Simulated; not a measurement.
**Geometry relaxation of ZnS (part 2 of 2)**

Continued. System: ZnS (P6₃/mmc, 4 atoms in the cell). Method: DFT PBE+D3(BJ), scalar-relativistic, plane waves, PAW, no spin polarisation; cutoff 420 eV, 12×12×4 k-mesh, Gaussian smearing of 0.02 eV. The structure was made by a generator, so it may or may not be a known phase.

```
basis re-selected at this cell: Δ(F+E_penalty+E_count) = +2.311e-4 eV, ΔP = -0.001 GPa vs the last step (what re-selecting the basis moved, of the pressure what is left beyond the Pulay correction that the steps carried, after the strain that the cell walked since its last selection, with what the two solves' SCF thresholds leave and, on support functions, any second-order correction that the steps lacked; it is no measure of the basis error at this ecutwfc). This SCF's stress stands 6.42e-3 GPa from its target on what of the cell is left free (relax.cell.stress_tol is 5.00e-2 GPa) and its largest allowed force component is 1.62e-16 eV/Å (relax.f_tol is 1.00e-2 eV/Å): within both
SCF converged after 6 iterations
Free energy (F): -8445.516688 eV
Harris-Foulkes:  -8445.516688 eV  (|F-HF|=9.09e-12)
Internal energy: -8445.516688 eV  (E = F + TS)
E sigma→0 (E₀):  -8445.516688 eV
Fermi energy:    5.062247 eV
--- Per-component energies (eV) ---
  E_band       = -41.119718
  E_kinetic    = 476.133407
  E_local      = -4332.892319  (includes V_loc(G=0)·N_el)
  E_nonlocal   = 1283.328342
  E_hartree    = 1805.810668
  E_xc         = -468.444532
  E_vxc        = -278.449430  (∫ρ·V_xc dr)
  E_paw        = -4854.847100  (= ΣΔE_a)
  E_vpaw       = -800.860378  (= ΣTr[D̂ρ^β])
  E_aug_tail   = -0.000703  (compensation charges beyond the density's cutoff)
  E_ewald      = -2353.518408
  E_disp       = -1.086043  (pairwise vdW)
  E_smearing   = -0.000000  (= −TS)
  E_closure    = 0.000000  (closes the sum)
  Σ components = -8445.516688   (vs F -8445.516688, Δ=0.00e0)
--- Forces (eV/Å), atoms counted from 1 ---
  atom   1  Zn     0.00000000     0.00000000     0.00000000
  atom   2  Zn    -0.00000000    -0.00000000     0.00000000
  atom   3  S     -0.00000000    -0.00000000     0.00000000
  atom   4  S      0.00000000     0.00000000     0.00000000
  max |Σ_I F_I| component: 9.25e-17 eV/Å
--- Stress (GPa, compression-positive) ---
        0.006417       0.000000       0.000000
        0.000000       0.006417       0.000000
        0.000000       0.000000       0.001559
  P = ⅓ Tr σ = 0.0048 GPa (0.048 kbar)
--- Band table (eV; the first three rows and the last of 57) ---
  k-point 0: bands = ["-8.3858", "-7.9942", "-2.3187", "-2.3187", "-2.2890", "-2.2890", "-1.7739", "-1.7131", "-1.7131", "-1.6456", "-1.6456", "-1.4237", "1.1302", "3.8985", "4.0094", "4.0094", "4.0198", "4.0198", "6.0108", "7.4536", "10.8692", "10.8692"]
  k-point 1: bands = ["-8.3324", "-8.0559", "-2.3144", "-2.3144", "-2.2934", "-2.2934", "-1.7350", "-1.7034", "-1.7034", "-1.6556", "-1.6556", "-1.4941", "1.4590", "3.3149", "4.0125", "4.0125", "4.0198", "4.0198", "6.4016", "7.3276", "10.8848", "10.8848"]
  k-point 2: bands = ["-8.1982", "-8.1982", "-2.3040", "-2.3040", "-2.3040", "-2.3040", "-1.6797", "-1.6797", "-1.6797", "-1.6797", "-1.6288", "-1.6288", "2.2948", "2.2948", "4.0176", "4.0176", "4.0176", "4.0176", "6.9599", "6.9599", "10.9754", "10.9754"]
  k-point 56: bands = ["-7.3700", "-7.3700", "-2.0944", "-2.0944", "-1.8753", "-1.8753", "-1.8346", "-1.8346", "-1.7284", "-1.7284", "-1.2758", "-1.2758", "-0.1273", "-0.1273", "0.8744", "0.8744", "3.9839", "3.9839", "8.5533", "8.5533", "11.3615", "11.3615"]
--- Relaxed structure (3 steps of the walk, 3 accepted, 1 SCFs on fresh bases) ---
  F+E_penalty+E_count = -8445.51668828 eV   max|allowed force component| = 1.619e-16 eV/Å   (the final SCF, on the basis selected at the relaxed cell)
  cell:  # Å, volume = 88.6082 Å³
    - [3.8594400189653046, -2.8867673570716615e-11, 0.0]
    - [-1.929720009457652, 3.3423731008206836, 0.0]
    - [0.0, 0.0, 6.869021641011531]
  atoms:
    - { symbol: Zn, position: [-1.0245895768908807e-32, -2.581469113710484e-32, 0.75] }
    - { symbol: Zn, position: [9.751822508752355e-33, 1.843906509795304e-32, 0.25] }
    - { symbol: S, position: [0.6666666666666667, 0.3333333333333333, 0.75] }
    - { symbol: S, position: [0.33333333333333337, 0.6666666666666667, 0.25] }
```

**Trajectory as extended XYZ (Å, eV, eV/Å), 4 frames, from step=1 to step=4**
```
4
Lattice="3.8594 0.0000 0.0000 -1.9297 3.3423 0.0000 0.0000 0.0000 6.9258" Properties=species:S:1:pos:R:3:forces:R:3 step=1 energy=-8445.51635 pressure_GPa=-0.05
Zn    0.0000    0.0000    5.1943    0.0000   0.0000   0.0000
Zn    0.0000    0.0000    1.7314    0.0000   0.0000   0.0000
S     1.9297    1.1141    5.1943    0.0000   0.0000   0.0000
S     0.0000    2.2282    1.7314    0.0000   0.0000   0.0000
4
Lattice="3.8594 0.0000 0.0000 -1.9297 3.3423 0.0000 0.0000 0.0000 6.8977" Properties=species:S:1:pos:R:3:forces:R:3 step=2 energy=-8445.51672 pressure_GPa=-0.02
Zn    0.0000    0.0000    5.1732    0.0000   0.0000   0.0000
Zn    0.0000    0.0000    1.7244    0.0000   0.0000   0.0000
S     1.9297    1.1141    5.1732    0.0000   0.0000   0.0000
S     0.0000    2.2282    1.7244    0.0000   0.0000   0.0000
4
Lattice="3.8594 0.0000 0.0000 -1.9297 3.3424 0.0000 0.0000 0.0000 6.8690" Properties=species:S:1:pos:R:3:forces:R:3 step=3 energy=-8445.51692 pressure_GPa=0.01
Zn    0.0000    0.0000    5.1518    0.0000   0.0000   0.0000
Zn    0.0000    0.0000    1.7173    0.0000   0.0000   0.0000
S     1.9297    1.1141    5.1518    0.0000   0.0000   0.0000
S     0.0000    2.2282    1.7173    0.0000   0.0000   0.0000
4
Lattice="3.8594 0.0000 0.0000 -1.9297 3.3424 0.0000 0.0000 0.0000 6.8690" Properties=species:S:1:pos:R:3:forces:R:3 step=4 energy=-8445.51669 pressure_GPa=0.00
Zn    0.0000    0.0000    5.1518    0.0000   0.0000   0.0000
Zn    0.0000    0.0000    1.7173    0.0000   0.0000   0.0000
S     1.9297    1.1141    5.1518    0.0000   0.0000   0.0000
S     0.0000    2.2282    1.7173    0.0000   0.0000   0.0000
```

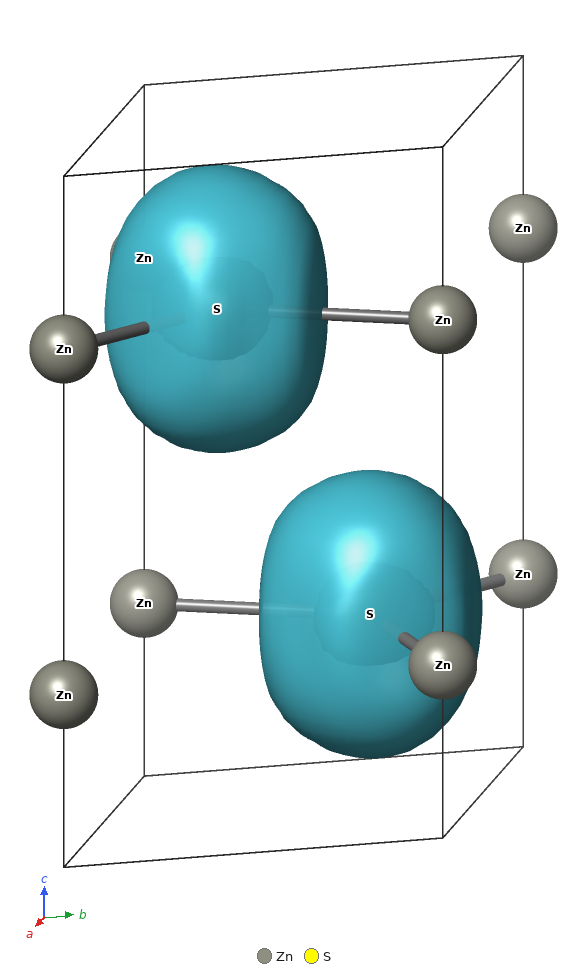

Fig. 1: Isosurface of the electron localisation function at 0.7 (cyan), seen slightly off an axis. Only the valence region is drawn (cores and ρ < 0.01 e/Å³ removed). Sticks mark near contacts. The outline is the cell set on symmetry axes. Along the contacts the grid gives the following. Zn–S (2.23 Å): the ELF is about 0.60 at the midpoint. The fields are those of the smooth PAW valence density.

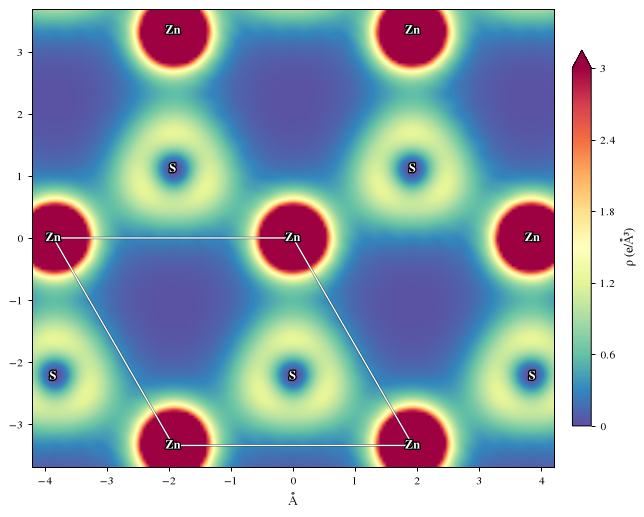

Fig. 2: Valence charge density (pseudo) on the (001) plane of the conventional cell. Atoms in the plane: Zn and S. Zn–S (2.23 Å): ρ is about 0.62 e/Å³ halfway. Away from the nuclei the density in this plane falls to 0.02 e/Å³ at its lowest.

The run was set up as follows.

**Input file**
```yaml
crystal:
  lattice:
    - [3.8594101501, 0.0, 0.0]
    - [-1.929705075, 3.3423472336, 0.0]
    - [0.0, 0.0, 6.9257694197]
  atoms:
    - { symbol: Zn, position: [0.0, 0.0, 0.75] }
    - { symbol: Zn, position: [0.0, 0.0, 0.25] }
    - { symbol: S, position: [0.6666666667, 0.3333333333, 0.75] }
    - { symbol: S, position: [0.3333333333, 0.6666666667, 0.25] }
basis:
  ecutwfc: 420
kpoints:
  mp_grid: { grid: [12, 12, 4] }
hamiltonian:
  xc: pbe
  dispersion: d3bj
scf:
  occupations: { method: gaussian, width: 0.02 }
output:
  forces: true
  stress: true
  eigenvalues: true
  write_density: true
  write_potential: true
  elf: true
  volumetric_format: npy
relax:
  adjacent_minimum: "off"
  f_tol: 0.01
  max_steps: 80
  cell: { stress_tol: 0.05 }
```

Launched with:
```bash
dft run input.yaml --threads 1 --pin off --max-ram 2560MiB --backend cpu --events-out ev --progress --plain --runs-dir out
```

**Key numbers**

| quantity | value |
| --- | --- |
| outcome | converged |
| space group (tolerance 0.01 Å) | P6₃/mmc (194) |
| electrons treated | 36 |
| free energy | −8445.5167 eV |
| Fermi energy | 5.062 eV |
| gap on the k-point mesh | 1.90 eV |
| pressure | 0.00 GPa |
| final volume | 88.61 Å³ |
| largest force (length of the vector) at the end | under 0.001 eV/Å |
| final cell | a = 3.859 Å, b = 3.859 Å, c = 6.869 Å, α = 90.00°, β = 90.00°, γ = 120.00° |
| hardware | 1 thread of Intel Xeon @ 2.70GHz, 189 GiB of memory available, shared host |
| wall time | 20 s |
| peak memory | 0.44 GiB |
